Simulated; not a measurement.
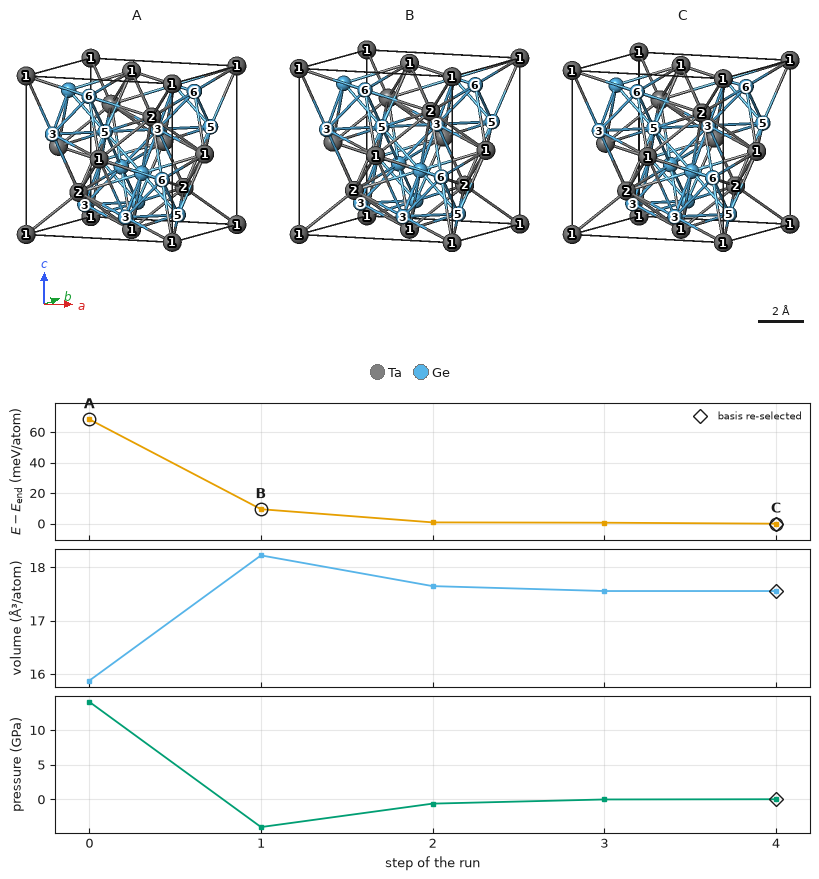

Frames of a relaxation of crystalline TaGe$_{2}$ (built on the cubic Laves (C15)_227 type) (coarse preliminary run), marked on the history of the run. A ball-and-stick model of the conventional cell (4 times the calculation's cell), seen slightly off an axis. Lengths and directions refer to the drawn axes.

Case: cubic Laves (C15) type (Fd-3m, No. 227).

Computed with DFT PBE, scalar-relativistic, plane waves, PAW.

The input:
```yaml
crystal:
  lattice:
    - [0.0, 3.6247971258, 3.6247971258]
    - [3.6247971258, 0.0, 3.6247971258]
    - [3.6247971258, 3.6247971258, 0.0]
  atoms:
    - { symbol: Ta, position: [0.0, 0.0, 0.0] }
    - { symbol: Ta, position: [0.25, 0.25, 0.25] }
    - { symbol: Ge, position: [0.625, 0.625, 0.625] }
    - { symbol: Ge, position: [0.125, 0.625, 0.625] }
    - { symbol: Ge, position: [0.625, 0.625, 0.125] }
    - { symbol: Ge, position: [0.625, 0.125, 0.625] }
basis:
  ecutwfc: 420
kpoints:
  mp_grid: { grid: [4, 4, 4] }
hamiltonian:
  xc: pbe
scf:
  occupations: { method: gaussian, width: 0.1 }
  lower_state_search: "off"
output:
  forces: true
  stress: true
  eigenvalues: true
relax:
  adjacent_minimum: "off"
  f_tol: 0.04
  max_steps: 70
  cell: { stress_tol: 0.4 }
```

Run as
```bash
dft run input.yaml --threads 1 --pin off --max-ram 2560MiB --backend cpu --events-out ev --progress --plain --runs-dir out
```

What happens along the run?

Answer. The atoms keep their places relative to the cell (all moves are under 0.005 Å). Cell: a = b = c 7.250 → 7.497 Å (+3.4 %). Volume +10.6 %. Among the contacts that change: Ta1–Ta2 3.139 → 3.246 Å, Ta1–Ge3 3.006 → 3.108 Å, Ge3–Ge4 2.563 → 2.650 Å. The space group stays Fd-3m (No. 227). Over 3 accepted moves (4 points after the start) the energy falls by 68.3 meV per atom. All forces vanish by symmetry, so only the cell relaxes. Pressure: 14.07 GPa at the start and 0.03 GPa at the end. The SCF was repeated once at an unchanged geometry on a basis and grid sized afresh for the cell, which shifted the energy by 0.6 meV per atom at most. Energy changes below include the shifts from bases selected anew. From step 0 to 1: volume +14.8 %, energy −58.8 meV per atom. From step 1 to 4: volume −3.7 %, energy −9.5 meV per atom.

Run time: the PBE cell relaxation behind this (6 atoms in its input) took 16 s (wall time) on one thread of Arm Neoverse V1, with a peak memory of 0.38 GiB. The host was shared with other jobs. The program was a development build.
